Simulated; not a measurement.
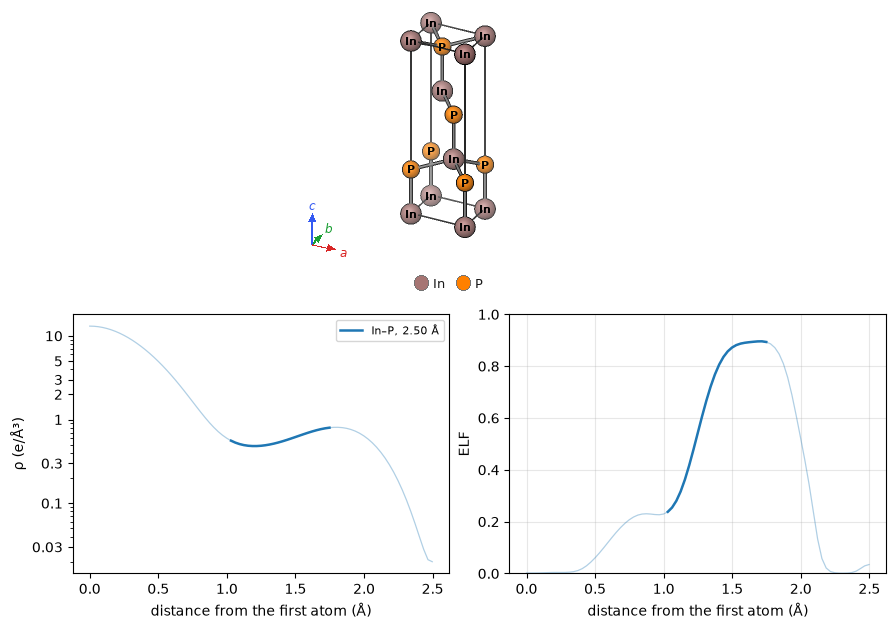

The picture shows: InP. Valence electron density and electron localisation function along straight lines between neighbouring atoms. Thin, pale parts lie inside the atomic spheres. The structure is drawn too.

Space group R3m; started from the zincblende prototype, which need not be the ambient phase; changed on purpose from its base cell (shear 111 strain -5.0%); computed pressure about 5 GPa in this cell.

Theory: DFT, PBE, plane waves, PAW.

Core electrons are frozen (PAW), and the valence fields are smoothed inside the atomic spheres.

**What can be read from the curves?**

In–P (2.50 Å): ρ is about 0.49 e/Å³ halfway; the ELF peaks at about 0.90 in the valence shell of P, 0.8 Å from its nucleus, and is about 0.55 at the midpoint.

Run time: the PBE single point behind this (2 atoms in its input) took 3.2 s of wall time on 4 threads of Arm Neoverse N1, with a peak memory of 0.44 GiB. The host was shared, and the program was a development build.
